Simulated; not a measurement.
## Geometry relaxation, with input and output: AlNi (part 2 of 2)

The same run, continued: AlNi (P6₃/mmc, 4 atoms in the cell); DFT, PBE, PAW with the program's default frozen-core files, scalar-relativistic, no spin polarisation; cutoff 420 eV, 11×11×7 k-mesh, Fermi–Dirac smearing of 0.1 eV. Its volume is 0.64 times that of the source entry. It belongs to a series of runs on one base structure; here: shape and atoms relaxed at 0.64 of the volume.

Geometry of the input (Å; fractional positions):
```
3.1161  0.0000  0.0000
-1.5581  2.6987  0.0000
0.0000  0.0000  4.3303
Ni 0.0000  0.0000  0.0000
Ni 0.0000  0.0000  0.5000
Al 0.3333  0.6667  0.2500
Al 0.6667  0.3333  0.7500
```

Output, continued
```
--- Per-component energies (eV) ---
  E_band       = -484.484633
  E_kinetic    = 646.086507
  E_local      = -8561.675933  (includes V_loc(G=0)·N_el)
  E_nonlocal   = 1295.870471
  E_hartree    = 3745.884149
  E_xc         = -262.942275
  E_vxc        = -294.826333  (∫ρ·V_xc dr)
  E_paw        = -4197.777824  (= ΣΔE_a)
  E_vpaw       = -1061.708796  (= ΣTr[D̂ρ^β])
  E_aug_tail   = 0.001145  (compensation charges beyond the density's cutoff)
  E_ewald      = -5418.611119
  E_smearing   = -0.046940  (= −TS)
  E_closure    = 0.000000  (closes the sum)
  Σ components = -12753.211820   (vs F -12753.211820, Δ=0.00e0)
--- Forces (eV/Å), atoms counted from 1 ---
  atom   1  Ni    -0.00000000     0.00000000    -0.00000000
  atom   2  Ni     0.00000000    -0.00000000     0.00000000
  atom   3  Al     0.00000000    -0.00000000     0.00000000
  atom   4  Al    -0.00000000     0.00000000    -0.00000000
  max |Σ_I F_I| component: 1.39e-17 eV/Å
--- Stress (GPa, compression-positive) ---
       94.557442       0.000000       0.000000
        0.000000      94.557442       0.000000
        0.000000       0.000000      94.562084
  P = ⅓ Tr σ = 94.5590 GPa (945.590 kbar)
--- Band table (eV; the first three rows and the last of 64) ---
  k-point 0: bands = ["-84.6743", "-84.6742", "-45.3582", "-45.3548", "-44.8559", "-44.8559", "-44.8559", "-44.8559", "5.8334", "8.0949", "9.8551", "13.7184", "15.5641", "16.5202", "16.5202", "16.5224", "16.5224", "16.6957", "17.2392", "17.2392", "17.3423", "17.3423", "22.6597", "29.5006", "34.2973", "34.2973"]
  k-point 1: bands = ["-84.6743", "-84.6742", "-45.3580", "-45.3550", "-44.8559", "-44.8559", "-44.8559", "-44.8559", "5.8962", "7.8178", "10.2111", "13.5997", "15.5747", "16.5203", "16.5203", "16.5224", "16.5224", "16.5224", "17.2442", "17.2442", "17.3370", "17.3370", "23.0221", "29.0458", "34.3541", "34.3541"]
  k-point 2: bands = ["-84.6743", "-84.6742", "-45.3575", "-45.3555", "-44.8559", "-44.8559", "-44.8559", "-44.8559", "6.0829", "7.3029", "10.9527", "13.2239", "15.6128", "16.1694", "16.5207", "16.5207", "16.5221", "16.5221", "17.2582", "17.2582", "17.3225", "17.3225", "23.9568", "27.9486", "34.5169", "34.5169"]
  k-point 63: bands = ["-84.6412", "-84.6411", "-45.3240", "-45.3238", "-45.0270", "-45.0269", "-44.9852", "-44.9851", "13.7636", "13.9278", "14.1549", "14.4020", "14.9245", "15.1120", "15.3223", "15.4178", "15.5284", "15.6439", "18.8827", "19.3563", "19.5678", "19.8885", "21.9451", "22.2314", "24.3900", "24.6520"]
--- Relaxed structure (18 steps of the walk, 18 accepted, 3 SCFs on fresh bases) ---
  F+E_penalty+E_count = -12753.21182030 eV   max|allowed force component| = 3.874e-17 eV/Å   (the final SCF, on the basis selected at the relaxed cell)
  cell:  # Å, volume = 36.4151 Å³
    - [2.4406161665707686, 5.9675484949350705e-33, -2.922665343789945e-32]
    - [-1.2203080832853843, 2.113635601137279, 1.6181381918422605e-32]
    - [-4.061418750664018e-32, 2.5161086736173572e-33, 7.059149242788719]
  atoms:
    - { symbol: Ni, position: [-1.0127391836746125e-33, -5.854254964123039e-36, 1.4060355641149105e-35] }
    - { symbol: Ni, position: [-1.0846019312588413e-33, -1.0035865652782435e-35, 0.49999999999999994] }
    - { symbol: Al, position: [0.33333333333333326, 0.6666666666666665, 0.24999999999999997] }
    - { symbol: Al, position: [0.6666666666666666, 0.33333333333333326, 0.75] }
```

File rho_z.tsv
```
# z_ang	rho[e/angstrom^3]
# format = dft-planar-average/11
# lattice	2.440616167	0.000000000	-0.000000000
# lattice	-1.220308083	2.113635601	0.000000000
# lattice	-0.000000000	0.000000000	7.059149243
# sites	4
# site	28	-0.000000000	-0.000000000	0.000000000
# site	28	-0.000000000	0.000000000	3.529574621
# site	13	-0.000000000	1.409090401	1.764787311
# site	13	1.220308083	0.704545200	5.294361932
0.000000	4.782385e0
0.147066	4.064443e0
0.294131	2.597667e0
0.441197	1.413171e0
0.588262	7.862606e-1
0.735328	5.188788e-1
0.882394	4.145590e-1
1.029459	3.655693e-1
1.176525	3.286474e-1
1.323590	2.979339e-1
1.470656	2.742155e-1
1.617722	2.602028e-1
1.764787	2.553139e-1
1.911853	2.602028e-1
2.058919	2.742155e-1
2.205984	2.979339e-1
2.353050	3.286474e-1
2.500115	3.655693e-1
2.647181	4.145590e-1
2.794247	5.188788e-1
2.941312	7.862606e-1
3.088378	1.413171e0
3.235443	2.597667e0
3.382509	4.064443e0
3.529575	4.782385e0
3.676640	4.064443e0
3.823706	2.597667e0
3.970771	1.413171e0
4.117837	7.862606e-1
4.264903	5.188788e-1
4.411968	4.145590e-1
4.559034	3.655693e-1
4.706099	3.286474e-1
4.853165	2.979339e-1
5.000231	2.742155e-1
5.147296	2.602028e-1
5.294362	2.553139e-1
5.441428	2.602028e-1
5.588493	2.742155e-1
5.735559	2.979339e-1
5.882624	3.286474e-1
6.029690	3.655693e-1
6.176756	4.145590e-1
6.323821	5.188788e-1
6.470887	7.862606e-1
6.617952	1.413171e0
6.765018	2.597667e0
6.912084	4.064443e0
```

File v_z.tsv
```
# z_ang	v_es[eV]	v_tot[eV]
# format = dft-planar-average/11
# xc	pbe
# density_cutoff_ev	1680
# datasets	Ni=:simpson_from_first_knot:soft	Al=:simpson_from_first_knot:soft
# lattice	2.440616167	0.000000000	-0.000000000
# lattice	-1.220308083	2.113635601	0.000000000
# lattice	-0.000000000	0.000000000	7.059149243
# sites	4
# site	28	-0.000000000	-0.000000000	0.000000000
# site	28	-0.000000000	0.000000000	3.529574621
# site	13	-0.000000000	1.409090401	1.764787311
# site	13	1.220308083	0.704545200	5.294361932
0.000000	-3.050266e0	-1.828935e1
0.147066	-2.056583e0	-1.710810e1
0.294131	7.388976e-1	-1.382840e1
0.441197	4.788565e0	-9.085588e0
0.588262	9.116918e0	-4.003615e0
0.735328	1.243927e1	2.971594e-2
0.882394	1.352951e1	1.596290e0
1.029459	1.244494e1	8.163324e-1
1.176525	1.075107e1	-7.525977e-1
1.323590	9.523238e0	-2.317370e0
1.470656	8.909514e0	-3.399615e0
1.617722	8.661866e0	-3.942897e0
1.764787	8.590636e0	-4.120970e0
1.911853	8.661866e0	-3.942897e0
2.058919	8.909514e0	-3.399615e0
2.205984	9.523238e0	-2.317370e0
2.353050	1.075107e1	-7.525977e-1
2.500115	1.244494e1	8.163324e-1
2.647181	1.352951e1	1.596290e0
2.794247	1.243927e1	2.971594e-2
2.941312	9.116918e0	-4.003615e0
3.088378	4.788565e0	-9.085588e0
3.235443	7.388976e-1	-1.382840e1
3.382509	-2.056583e0	-1.710810e1
3.529575	-3.050266e0	-1.828935e1
3.676640	-2.056583e0	-1.710810e1
3.823706	7.388976e-1	-1.382840e1
3.970771	4.788565e0	-9.085588e0
4.117837	9.116918e0	-4.003615e0
4.264903	1.243927e1	2.971594e-2
4.411968	1.352951e1	1.596290e0
4.559034	1.244494e1	8.163324e-1
4.706099	1.075107e1	-7.525977e-1
4.853165	9.523238e0	-2.317370e0
5.000231	8.909514e0	-3.399615e0
5.147296	8.661866e0	-3.942897e0
5.294362	8.590636e0	-4.120970e0
5.441428	8.661866e0	-3.942897e0
5.588493	8.909514e0	-3.399615e0
5.735559	9.523238e0	-2.317370e0
5.882624	1.075107e1	-7.525977e-1
6.029690	1.244494e1	8.163324e-1
6.176756	1.352951e1	1.596290e0
6.323821	1.243927e1	2.971594e-2
6.470887	9.116918e0	-4.003615e0
6.617952	4.788565e0	-9.085588e0
6.765018	7.388976e-1	-1.382840e1
6.912084	-2.056583e0	-1.710810e1
```

Trajectory as extended XYZ (Å, eV, eV/Å), 21 frames, from step=1 to step=21
```
4
Lattice="3.1161 0.0000 0.0000 -1.5581 2.6987 0.0000 0.0000 0.0000 4.3303" Properties=species:S:1:pos:R:3:forces:R:3 step=1 energy=-12749.70412 pressure_GPa=139.85
Ni    0.0000    0.0000    0.0000    0.0000   0.0000   0.0000
Ni    0.0000    0.0000    2.1651    0.0000   0.0000   0.0000
Al    0.0000    1.7991    1.0826    0.0000   0.0000   0.0000
Al    1.5581    0.8996    3.2477    0.0000   0.0000   0.0000
4
Lattice="3.0780 0.0000 0.0000 -1.5390 2.6657 0.0000 0.0000 0.0000 4.4382" Properties=species:S:1:pos:R:3:forces:R:3 step=2 energy=-12749.84446 pressure_GPa=137.27
Ni    0.0000    0.0000    0.0000    0.0000   0.0000   0.0000
Ni    0.0000    0.0000    2.2191    0.0000   0.0000   0.0000
Al    0.0000    1.7771    1.1095    0.0000   0.0000   0.0000
Al    1.5390    0.8886    3.3286    0.0000   0.0000   0.0000
4
Lattice="3.0057 0.0000 0.0000 -1.5029 2.6030 0.0000 0.0000 0.0000 4.6543" Properties=species:S:1:pos:R:3:forces:R:3 step=3 energy=-12749.99742 pressure_GPa=133.01
Ni    0.0000    0.0000    0.0000    0.0000   0.0000   0.0000
Ni    0.0000    0.0000    2.3272    0.0000   0.0000   0.0000
Al    0.0000    1.7353    1.1636    0.0000   0.0000   0.0000
Al    1.5029    0.8677    3.4907    0.0000   0.0000   0.0000
4
Lattice="2.9564 0.0000 0.0000 -1.4782 2.5603 0.0000 0.0000 0.0000 4.8108" Properties=species:S:1:pos:R:3:forces:R:3 step=4 energy=-12750.05797 pressure_GPa=130.41
Ni    0.0000    0.0000    0.0000    0.0000   0.0000   0.0000
Ni    0.0000    0.0000    2.4054    0.0000   0.0000   0.0000
Al    0.0000    1.7069    1.2027    0.0000   0.0000   0.0000
Al    1.4782    0.8534    3.6081    0.0000   0.0000   0.0000
4
Lattice="2.8899 0.0000 0.0000 -1.4449 2.5027 0.0000 0.0000 0.0000 5.0350" Properties=species:S:1:pos:R:3:forces:R:3 step=5 energy=-12750.17251 pressure_GPa=126.45
Ni    0.0000    0.0000    0.0000    0.0000   0.0000   0.0000
Ni    0.0000    0.0000    2.5175    0.0000   0.0000   0.0000
Al    0.0000    1.6685    1.2587    0.0000   0.0000   0.0000
Al    1.4449    0.8342    3.7762    0.0000   0.0000   0.0000
4
Lattice="2.8249 0.0000 0.0000 -1.4124 2.4464 0.0000 0.0000 0.0000 5.2694" Properties=species:S:1:pos:R:3:forces:R:3 step=6 energy=-12750.36191 pressure_GPa=120.80
Ni    0.0000    0.0000    0.0000    0.0000   0.0000   0.0000
Ni    0.0000    0.0000    2.6347    0.0000   0.0000   0.0000
Al    0.0000    1.6309    1.3173    0.0000   0.0000   0.0000
Al    1.4124    0.8155    3.9520    0.0000   0.0000   0.0000
4
Lattice="2.7645 0.0000 0.0000 -1.3822 2.3941 0.0000 0.0000 0.0000 5.5021" Properties=species:S:1:pos:R:3:forces:R:3 step=7 energy=-12750.56728 pressure_GPa=113.40
Ni    0.0000    0.0000    0.0000    0.0000   0.0000   0.0000
Ni    0.0000    0.0000    2.7511    0.0000   0.0000   0.0000
Al    0.0000    1.5961    1.3755    0.0000   0.0000   0.0000
Al    1.3822    0.7980    4.1266    0.0000   0.0000   0.0000
4
Lattice="2.7069 0.0000 0.0000 -1.3534 2.3442 0.0000 0.0000 0.0000 5.7387" Properties=species:S:1:pos:R:3:forces:R:3 step=8 energy=-12750.75661 pressure_GPa=103.11
Ni    0.0000    0.0000    0.0000    0.0000   0.0000   0.0000
Ni    0.0000    0.0000    2.8694    0.0000   0.0000   0.0000
Al    0.0000    1.5628    1.4347    0.0000   0.0000   0.0000
Al    1.3534    0.7814    4.3041    0.0000   0.0000   0.0000
4
Lattice="2.6519 0.0000 0.0000 -1.3260 2.2966 0.0000 0.0000 0.0000 5.9790" Properties=species:S:1:pos:R:3:forces:R:3 step=9 energy=-12750.81800 pressure_GPa=89.76
Ni    0.0000    0.0000    0.0000    0.0000   0.0000   0.0000
Ni    0.0000    0.0000    2.9895    0.0000   0.0000   0.0000
Al    0.0000    1.5311    1.4948    0.0000   0.0000   0.0000
Al    1.3260    0.7655    4.4843    0.0000   0.0000   0.0000
4
Lattice="2.6604 0.0000 0.0000 -1.3302 2.3040 0.0000 0.0000 0.0000 5.9409" Properties=species:S:1:pos:R:3:forces:R:3 step=10 energy=-12750.82085 pressure_GPa=92.10
Ni    0.0000    0.0000    0.0000    0.0000   0.0000   0.0000
Ni    0.0000    0.0000    2.9705    0.0000   0.0000   0.0000
Al    0.0000    1.5360    1.4852    0.0000   0.0000   0.0000
Al    1.3302    0.7680    4.4557    0.0000   0.0000   0.0000
4
Lattice="2.6604 0.0000 0.0000 -1.3302 2.3040 0.0000 0.0000 0.0000 5.9409" Properties=species:S:1:pos:R:3:forces:R:3 step=11 energy=-12751.62203 pressure_GPa=111.72
Ni    0.0000    0.0000    0.0000    0.0000   0.0000   0.0000
Ni    0.0000    0.0000    2.9705    0.0000   0.0000   0.0000
Al    0.0000    1.5360    1.4852    0.0000   0.0000   0.0000
Al    1.3302    0.7680    4.4557    0.0000   0.0000   0.0000
4
Lattice="2.6062 0.0000 0.0000 -1.3031 2.2571 0.0000 0.0000 0.0000 6.1904" Properties=species:S:1:pos:R:3:forces:R:3 step=12 energy=-12752.14242 pressure_GPa=106.66
Ni    0.0000    0.0000    0.0000    0.0000   0.0000   0.0000
Ni    0.0000    0.0000    3.0952    0.0000   0.0000   0.0000
Al    0.0000    1.5047    1.5476    0.0000   0.0000   0.0000
Al    1.3031    0.7524    4.6428    0.0000   0.0000   0.0000
4
Lattice="2.5558 0.0000 0.0000 -1.2779 2.2134 0.0000 0.0000 0.0000 6.4370" Properties=species:S:1:pos:R:3:forces:R:3 step=13 energy=-12752.61637 pressure_GPa=101.89
Ni    0.0000    0.0000    0.0000    0.0000   0.0000   0.0000
Ni    0.0000    0.0000    3.2185    0.0000   0.0000   0.0000
Al    0.0000    1.4756    1.6093    0.0000   0.0000   0.0000
Al    1.2779    0.7378    4.8278    0.0000   0.0000   0.0000
4
Lattice="2.5077 0.0000 0.0000 -1.2538 2.1717 0.0000 0.0000 0.0000 6.6867" Properties=species:S:1:pos:R:3:forces:R:3 step=14 energy=-12752.98266 pressure_GPa=97.49
Ni    0.0000    0.0000    0.0000    0.0000   0.0000   0.0000
Ni    0.0000    0.0000    3.3434    0.0000   0.0000   0.0000
Al    0.0000    1.4478    1.6717    0.0000   0.0000   0.0000
Al    1.2538    0.7239    5.0150    0.0000   0.0000   0.0000
4
Lattice="2.4616 0.0000 0.0000 -1.2308 2.1318 0.0000 0.0000 0.0000 6.9394" Properties=species:S:1:pos:R:3:forces:R:3 step=15 energy=-12753.15291 pressure_GPa=93.86
Ni    0.0000    0.0000    0.0000    0.0000   0.0000   0.0000
Ni    0.0000    0.0000    3.4697    0.0000   0.0000   0.0000
Al    0.0000    1.4212    1.7348    0.0000   0.0000   0.0000
Al    1.2308    0.7106    5.2045    0.0000   0.0000   0.0000
4
Lattice="2.4482 0.0000 0.0000 -1.2241 2.1202 0.0000 0.0000 0.0000 7.0155" Properties=species:S:1:pos:R:3:forces:R:3 step=16 energy=-12753.16162 pressure_GPa=92.91
Ni    0.0000    0.0000    0.0000    0.0000   0.0000   0.0000
Ni    0.0000    0.0000    3.5077    0.0000   0.0000   0.0000
Al    0.0000    1.4135    1.7539    0.0000   0.0000   0.0000
Al    1.2241    0.7067    5.2616    0.0000   0.0000   0.0000
4
Lattice="2.4492 0.0000 0.0000 -1.2246 2.1210 0.0000 0.0000 0.0000 7.0100" Properties=species:S:1:pos:R:3:forces:R:3 step=17 energy=-12753.16168 pressure_GPa=92.98
Ni    0.0000    0.0000    0.0000    0.0000   0.0000   0.0000
Ni    0.0000    0.0000    3.5050    0.0000   0.0000   0.0000
Al    0.0000    1.4140    1.7525    0.0000   0.0000   0.0000
Al    1.2246    0.7070    5.2575    0.0000   0.0000   0.0000
4
Lattice="2.4492 0.0000 0.0000 -1.2246 2.1210 0.0000 0.0000 0.0000 7.0100" Properties=species:S:1:pos:R:3:forces:R:3 step=18 energy=-12753.20799 pressure_GPa=94.87
Ni    0.0000    0.0000    0.0000    0.0000   0.0000   0.0000
Ni    0.0000    0.0000    3.5050    0.0000   0.0000   0.0000
Al    0.0000    1.4140    1.7525    0.0000   0.0000   0.0000
Al    1.2246    0.7070    5.2575    0.0000   0.0000   0.0000
4
Lattice="2.4416 0.0000 0.0000 -1.2208 2.1145 0.0000 0.0000 0.0000 7.0534" Properties=species:S:1:pos:R:3:forces:R:3 step=19 energy=-12753.21171 pressure_GPa=94.59
Ni    0.0000    0.0000    0.0000    0.0000   0.0000   0.0000
Ni    0.0000    0.0000    3.5267    0.0000   0.0000   0.0000
Al    0.0000    1.4097    1.7634    0.0000   0.0000   0.0000
Al    1.2208    0.7048    5.2901    0.0000   0.0000   0.0000
4
Lattice="2.4406 0.0000 0.0000 -1.2203 2.1136 0.0000 0.0000 0.0000 7.0591" Properties=species:S:1:pos:R:3:forces:R:3 step=20 energy=-12753.21175 pressure_GPa=94.56
Ni    0.0000    0.0000    0.0000    0.0000   0.0000   0.0000
Ni    0.0000    0.0000    3.5296    0.0000   0.0000   0.0000
Al    0.0000    1.4091    1.7648    0.0000   0.0000   0.0000
Al    1.2203    0.7045    5.2944    0.0000   0.0000   0.0000
4
Lattice="2.4406 0.0000 0.0000 -1.2203 2.1136 0.0000 0.0000 0.0000 7.0591" Properties=species:S:1:pos:R:3:forces:R:3 step=21 energy=-12753.21182 pressure_GPa=94.56
Ni    0.0000    0.0000    0.0000    0.0000   0.0000   0.0000
Ni    0.0000    0.0000    3.5296    0.0000   0.0000   0.0000
Al    0.0000    1.4091    1.7648    0.0000   0.0000   0.0000
Al    1.2203    0.7045    5.2944    0.0000   0.0000   0.0000
```

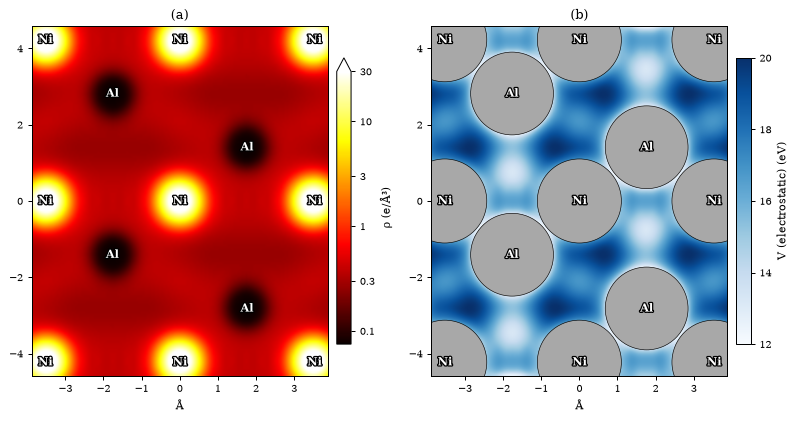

Figure 1. (a) valence electron density; (b) electrostatic potential (local pseudopotential plus Hartree) felt by an electron on the (110) plane of the conventional cell. Grey discs, where drawn, cover atomic cores. Atoms in the plane: Ni and Al. Al–Ni (2.26 Å): ρ is about 0.46 e/Å³ halfway. Away from the nuclei the density in this plane falls to 0.27 e/Å³ at its lowest. Outside the cores the potential energy rises away from the atoms and is highest about 1.5 Å from the nearest atoms; outside the discs it spans about 8 eV, and its zero is arbitrary. In a PAW calculation such maps are meaningful between the atoms, not at the nuclei.

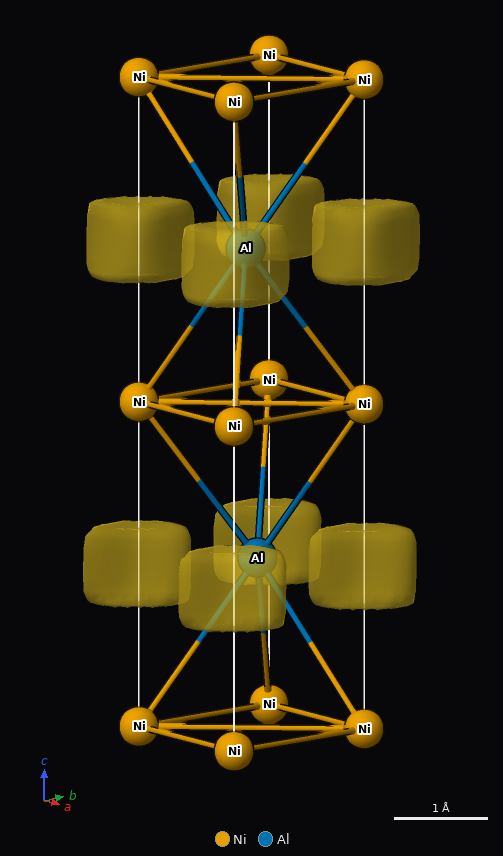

Figure 2. Isosurface of the electron localisation function at 0.6 (yellow), seen at an oblique angle. Only the valence region is drawn (cores and ρ < 0.01 e/Å³ removed). Sticks mark near contacts. The outline is the cell set on symmetry axes. Values along some short contacts: Al–Ni (2.26 Å): the ELF is about 0.40 at the midpoint, as expected for metallic bonding. Ni–Ni (2.44 Å): the ELF is about 0.25 at the midpoint; no shared electron pair.

Key numbers

| quantity | value |
| --- | --- |
| outcome | converged |
| space group (tolerance 0.01 Å) | P6₃/mmc (194) |
| electrons treated | 42 |
| free energy | −12753.2118 eV |
| Fermi energy | 19.195 eV |
| pressure | 94.56 GPa |
| final volume | 36.42 Å³ |
| largest force (length of the vector) at the end | under 0.001 eV/Å |
| final cell | a = 2.441 Å, b = 2.441 Å, c = 7.059 Å, α = 90.00°, β = 90.00°, γ = 120.00° |
| wall time | 1.9 min |
| peak memory | 0.39 GiB |

The run has no spin polarisation, so a magnetic state may lie lower. The cell is under a pressure of 95 GPa at this level, so it is not at its volume of zero pressure.

Hardware: one thread of AMD EPYC 7R43 (Zen 3). The host was shared with other jobs. The program was a development build.
